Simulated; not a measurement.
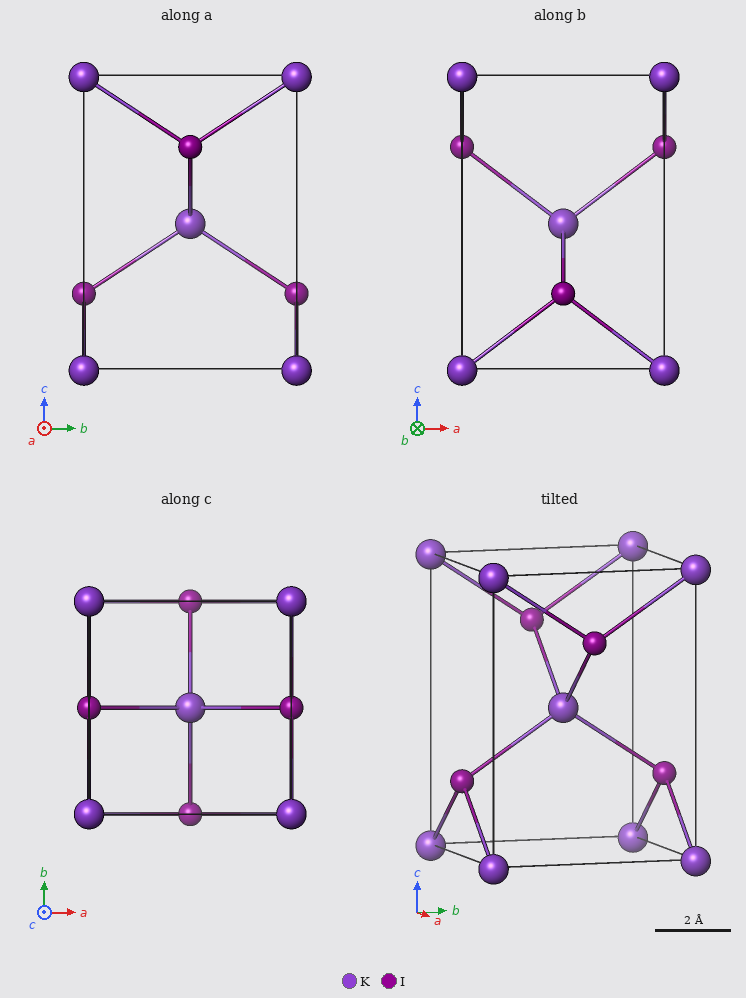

The crystal in a ball-and-stick representation, seen along the a axis, along the b axis, along the c axis and slightly off an axis. Thin lines show the conventional unit cell, with boundary atoms drawn in all their periodic places.

Lattice parameters: a = 5.468 Å, b = 5.749 Å, c = 7.932 Å, α = 90.00°, β = 90.00°, γ = 90.00°.

Put the structure into a table of Wyckoff sites, with free fractional coordinates to two decimals.

Space group Imm2 (No. 44).
| atom | site | x | y | z |
| --- | --- | --- | --- | --- |
| K | 2a | 0.50 | 0.50 | 0.49 |
| I | 2b | 0.00 | 0.50 | 0.76 |

Provenance: a structure type filled with these elements by a generator (whether the compound takes this form wasn't checked). The cell was then strained or its atoms displaced on purpose. It was run through an electronic-structure code as a DFT input.

The r2SCAN single point behind this (2 atoms in its input) took 25 s on 2 threads of Arm Neoverse N1, with a peak memory of 0.75 GiB. The host was shared, so the time is rough. The program was a development build.
